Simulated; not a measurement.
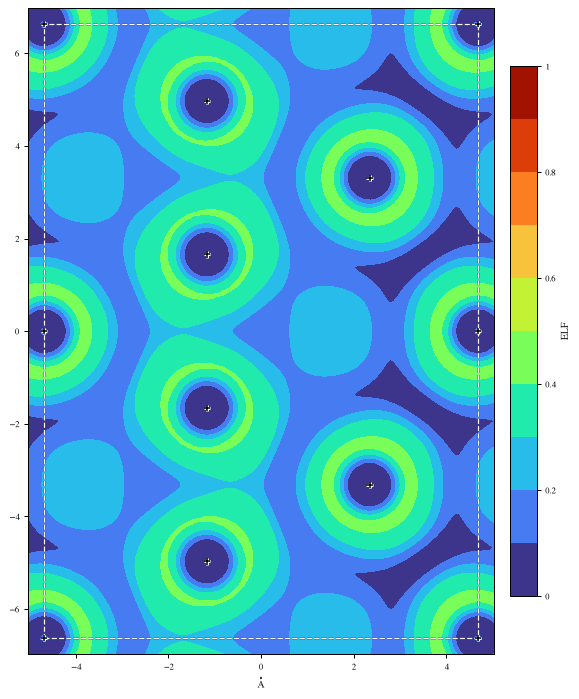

The electron localisation function on a plane through atoms (crosses mark nuclei in the plane).

These are results of an electronic-structure code, DFT r2SCAN, scalar-relativistic, plane waves, PAW, not measurements.

Candidates:
A. TlPb2, a = 9.37 Å, b = 9.37 Å, c = 9.37 Å, α = 90.00°, β = 90.00°, γ = 90.00°. Space group Fd-3m; a structure generated by program, which may or may not match a known phase.
B. NbP, a = 3.31 Å, b = 3.31 Å, c = 6.72 Å, α = 90.00°, β = 90.00°, γ = 120.00°. Space group P6₃/mmc; a structure generated by program, which may or may not match a known phase.

**Which candidate gave the map?**

Candidate A: TlPb2 on the (101) plane of the conventional cell, which holds Tl and Pb. Pb–Pb (3.31 Å): the ELF is about 0.25 at the midpoint (no localised pair shows between them). Tl–Pb (3.88 Å): the ELF is about 0.10 at the midpoint (no localised pair shows between them).

Cost: of two timed runs behind this (r2SCAN single point; inputs of 4 to 6 atoms), the shorter needed 29 s of wall time and the longer 1.9 min, on 1 to 4 threads of Arm Neoverse V1 or Arm Neoverse V2. The hosts were shared with other jobs. The program was a development build.
